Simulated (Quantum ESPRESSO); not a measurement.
System: TiSi₂, space group P6/mmm (No. 191) (cell built by us, not taken from a database).

Input file:
```
&CONTROL
  calculation = 'scf'
  prefix = 'pwscf'
  outdir = './tmp'
  pseudo_dir = './pseudo'
  tprnfor = .true.
  tstress = .true.
  disk_io = 'nowf'
/
&SYSTEM
  ibrav = 0
  nat = 3
  ntyp = 2
  ecutwfc = 55
  ecutrho = 440
  nbnd = 16
  occupations = 'smearing'
  smearing = 'fd'
  degauss = 0.00367493
/
&ELECTRONS
  conv_thr = 6d-10
  electron_maxstep = 120
  mixing_beta = 0.5
/
ATOMIC_SPECIES
Ti    47.8670 ti_pbe_v1.4.uspp.F.UPF
Si    28.0850 Si.pbe-n-rrkjus_psl.1.0.0.UPF
CELL_PARAMETERS angstrom
   4.3746400000    0.0000000000    0.0000000000
  -2.1873200000    3.7885500000    0.0000000000
   0.0000000000    0.0000000000    2.5610100000
ATOMIC_POSITIONS crystal
Ti     0.0000000000    0.0000000000    0.0000000000
Si     0.3333300000    0.6666700000    0.5000000000
Si     0.6666700000    0.3333300000    0.5000000000
K_POINTS automatic
7 7 10 0 0 0
```

Launched with:
```bash
OMP_NUM_THREADS=1 pw.x -in pw.in > pw.out
```

Method: plane-wave DFT, no spin polarisation; energies at scaled volumes of the given cell, shape and fractions fixed, counted from the fit's minimum, third-order Birch-Murnaghan fit (Quantum ESPRESSO 7.5). Level: PBE.

k mesh 7×7×10; occupations Fermi–Dirac; smearing width 0.05 eV; potentials SSSP 1.3 efficiency PBE; wave cutoff 748.3 eV; density cutoff 5987 eV.

Predict the energy against volume. The volume takes the values 13.30, 13.58, 13.87, 14.15, 14.43, 14.71, 15.00 Å³/atom.

A third-order Birch–Murnaghan fit gives V0 = 14.13 Å³/atom, B0 = 133 GPa and B′ = 5.0. The energy is 22.93 meV/atom at volume 13.30 Å³/atom and 19.52 meV/atom at 15.00 Å³/atom; the lowest computed point is at volume 14.15 Å³/atom (−0.01 meV/atom), in a single well.

```tsv
volume (Å³/atom)	energy (meV/atom)
13.30	22.93
13.58	9.60
13.87	2.15
14.15	-0.01
14.43	2.53
14.71	9.21
15.00	19.52
```

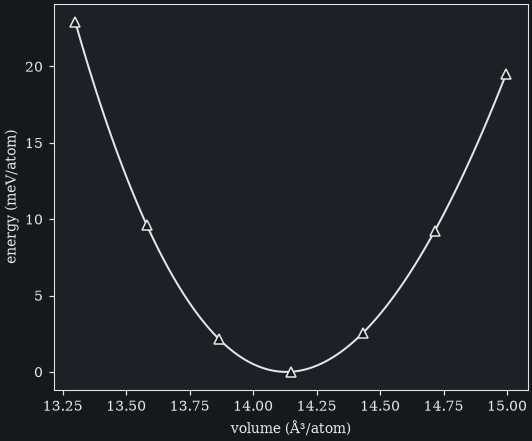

Caveats: the atomic fractions, and in a volume scan the shape, are frozen while scaling, which makes layered, chain and framework solids too stiff.

Timing: the PBE equation of state behind this (3 atoms in its input) took 6.1 min of wall time on one thread of Intel Xeon 6975P-C (Granite Rapids). The host was shared with other jobs.
